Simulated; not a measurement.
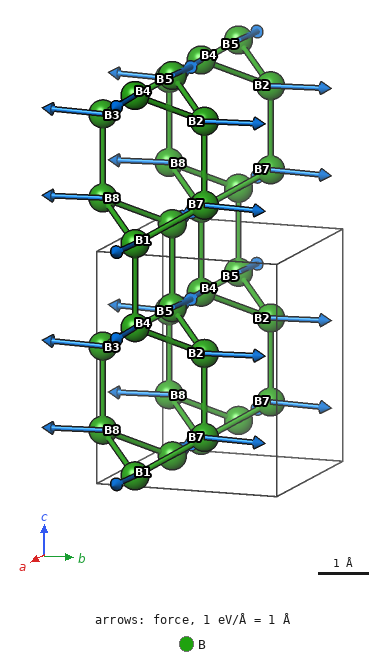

Starting geometry of solid B (a generated structure, set up in P4_2/mmc) (coarse preliminary run) with the computed forces as blue arrows. The picture is a ball-and-stick view of the cell of the calculation, repeated 2 × 1 × 2 with one cell outlined, seen slightly off an axis.

Computed with DFT PBE, scalar-relativistic, plane waves, PAW.

Input
```yaml
crystal:
  lattice:
    - [3.83905534, 0.0, 0.0]
    - [0.0, 3.83905534, 0.0]
    - [0.0, 0.0, 4.74163852]
  atoms:
    - { symbol: B, position: [0.78193849, 0.5, 0.18090691] }
    - { symbol: B, position: [0.5, 0.78193849, 0.68090691] }
    - { symbol: B, position: [0.5, 0.21806151, 0.68090691] }
    - { symbol: B, position: [0.78193849, 0.5, 0.81909309] }
    - { symbol: B, position: [0.21806151, 0.5, 0.81909309] }
    - { symbol: B, position: [0.21806151, 0.5, 0.18090691] }
    - { symbol: B, position: [0.5, 0.78193849, 0.31909309] }
    - { symbol: B, position: [0.5, 0.21806151, 0.31909309] }
basis:
  ecutwfc: 420
kpoints:
  mp_grid: { grid: [4, 4, 4] }
hamiltonian:
  xc: pbe
scf:
  occupations: { method: gaussian, width: 0.1 }
  lower_state_search: "off"
output:
  forces: true
  stress: true
  eigenvalues: true
relax:
  adjacent_minimum: "off"
  f_tol: 0.04
  max_steps: 70
  cell: { stress_tol: 0.4 }
```

Command:
```bash
dft run input.yaml --threads 1 --pin off --max-ram 2048MiB --backend cpu --events-out ev --progress --plain --runs-dir out
```

Is this structure relaxed? If not, where do the atoms go?

It isn't relaxed: the largest force vector, on B atoms, is 1.32 eV/Å. The final displacements follow the starting forces only in part (cosine between the two patterns 0.67). Over 7 accepted moves (9 points after the start) the energy falls by 0.684 eV per cell of the calculation. Largest force component: 1.3 eV/Å at the start, 0.00098 eV/Å at the end. Pressure: 21.27 GPa at the start and 0.00 GPa at the end. The SCF was repeated twice at an unchanged geometry on a basis and grid sized afresh for the cell, which shifted the energy by 21.4 meV per cell of the calculation at most. The largest moves relative to the cell, 0.057 Å, are those of 8 atoms (B1, B2, B3, B4 and others). B2 goes along [0 1 1]. Cell: a = b 3.839 → 4.010 Å (+4.4 %), c 4.742 → 4.855 Å (+2.4 %). Volume +11.7 %. Some distances before and after: B1–B4 1.716 → 1.843 Å, B1–B7 1.665 → 1.752 Å. Among the angles between lasting bonds that change: B4–B1–B7 113.2° → 109.5°, B7–B1–B8 81.1° → 83.6°. The space group stays P4_2/mmc (No. 131). The run took 15 s on 1 thread of Intel(R) Xeon(R) CPU @ 2.60GHz (Ice Lake), on a shared host, peak memory 0.39 GiB.

Limits of the set-up: the k-point mesh may be coarse for a cell with partly filled bands.
